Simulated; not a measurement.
System: a slab cut from EuSi₂ (slab content Eu₄Si₈), space group I4_1/amd (No. 141) (cell built by us, not taken from a database).

The given structure:
```yaml
crystal:
  lattice:
    - [-2.12650, 2.12650, 6.84360]
    - [2.12650, -2.12650, 6.84360]
    - [2.12650, 2.12650, -6.84360]
  atoms:
    - { symbol: Eu, position: [0.00000, 0.00000, 0.00000] }
    - { symbol: Eu, position: [0.75000, 0.25000, 0.50000] }
    - { symbol: Si, position: [0.41544, 0.41544, 0.00000] }
    - { symbol: Si, position: [0.16544, 0.66544, 0.50000] }
    - { symbol: Si, position: [0.33456, 0.83456, 0.50000] }
    - { symbol: Si, position: [0.58456, 0.58456, 0.00000] }
```

Calculation: spacing and rumpling of the atomic planes of a slab cut from the relaxed bulk cell along the Miller plane (conventional indices), bottom to top, after all atoms relax, plane waves with PAW datasets, Γ-centred k mesh. Level: PBE, collinear spin.

space group in which the indices count 141; Miller index h 0; Miller index k 0; Miller index l 1; top plane Eu; bottom plane Si; planes 12; surface cell (1, 1); slab thickness as cut 12.53 Å; vacuum 15 Å; surface area 18.09 Å²; surface a 4.253 Å; surface b 4.253 Å; surface angle 90 °; slab atoms 12; wave cutoff 420 eV; k mesh 8×8×1; occupations Gaussian; smearing width 0.1 eV; boundary dipole corrected; magnetic start parallel.

Describe the result: the spacing change of each pair of planes. The cases: 1–2; 2–3; 3–4; 4–5; 5–6; 6–7; 7–8; 8–9; 9–10; 10–11; 11–12.

The least value, −0.339 Å, is that of 11–12, and the largest, 0.178 Å, that of 10–11.

| pair of planes | spacing change (Å) | spacing to next (Å) | content of the two planes |
| --- | --- | --- | --- |
| 1–2 | 0.146 | 1.253 | Si and Si |
| 2–3 | 0.045 | 1.202 | Si and Eu |
| 3–4 | 0.004 | 1.161 | Eu and Si |
| 4–5 | 0.029 | 1.136 | Si and Si |
| 5–6 | 0.001 | 1.159 | Si and Eu |
| 6–7 | 0.012 | 1.169 | Eu and Si |
| 7–8 | 0.011 | 1.118 | Si and Si |
| 8–9 | 0.020 | 1.178 | Si and Eu |
| 9–10 | −0.005 | 1.152 | Eu and Si |
| 10–11 | 0.178 | 1.285 | Si and Si |
| 11–12 | −0.339 | 0.819 | Si and Eu |

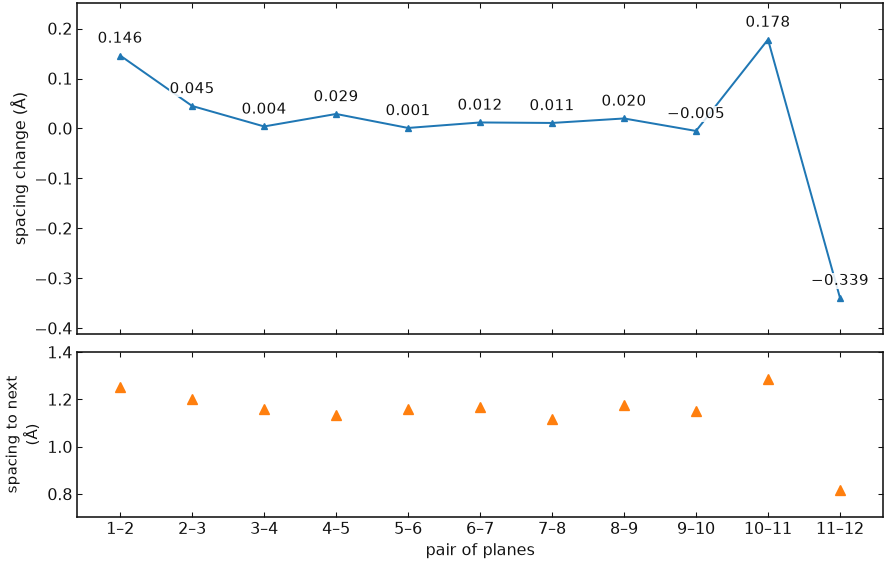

Note: electrons spill into the vacuum; f shell without a Hubbard U; k mesh lowers the symmetry in the bulk run; no spin-orbit coupling, which matters for these elements; starting moments cut to what the open shells hold; state may not be the lowest; xc potential rough in thin density.

Wall-clock times: PBE single point (2 runs, 6 to 12 atoms), 16 s to 2.3 min each; PBE cell relaxation (6 atoms), 2.8 min; PBE relaxation (12 atoms), 4.3 min. They ran on 4 threads of Intel Xeon Platinum 8488C (Sapphire Rapids). Launch command: `dft run input.yaml --threads 4 --pin off --max-ram 10240MiB --backend cpu --events-out ev --progress --plain --runs-dir out`. This isn't a like-for-like benchmark. The hosts were shared with other jobs. The program was a development build.
